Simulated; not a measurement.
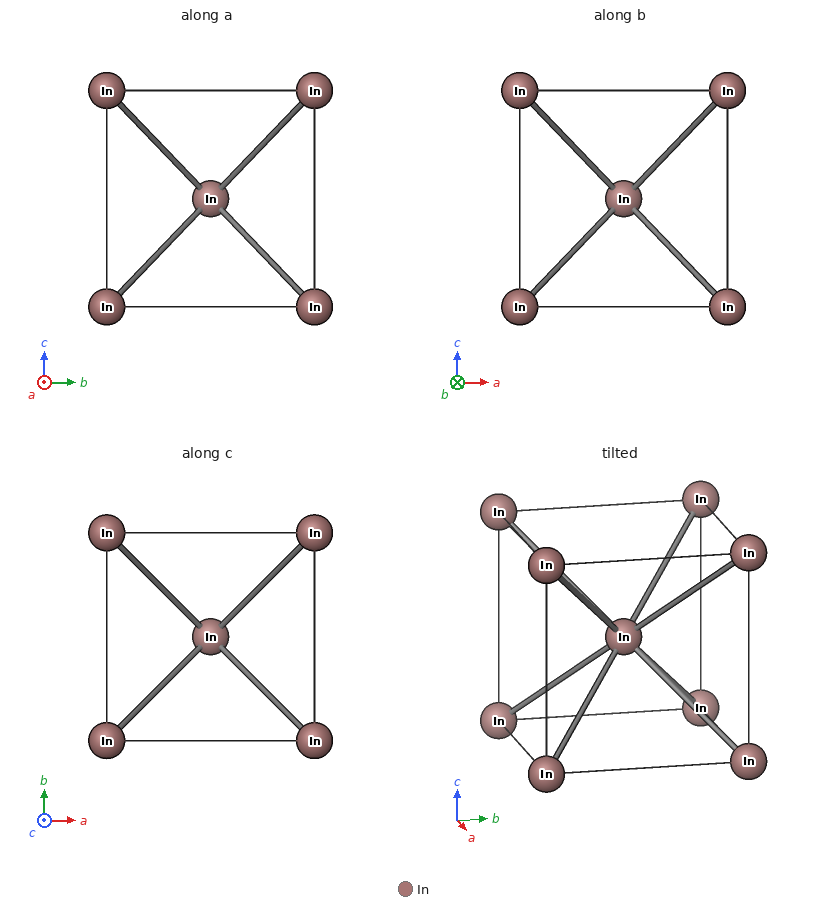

View along the a axis, along the b axis, along the c axis and slightly off an axis, drawn as a ball-and-stick model. The edges of the conventional unit cell are marked.

Lattice parameters: a = 3.662 Å, b = 3.662 Å, c = 3.814 Å, α = 90.00°, β = 90.00°, γ = 90.00°.

### Put the structure into a table of Wyckoff sites.

Space group I4/mmm (No. 139).
| atom | site | x | y | z |
| --- | --- | --- | --- | --- |
| In | 2a | 0.0000 | 0.0000 | 0.0000 |

The structure was taken from a structure type filled with this element by a generator (whether the element takes this form wasn't checked). The cell was then strained or its atoms displaced on purpose. It was the input of a calculation with the program.

Run time: the run behind this needed 4.6 s of wall time on one thread of Arm Neoverse V2. The host was shared, and the program was a development build.
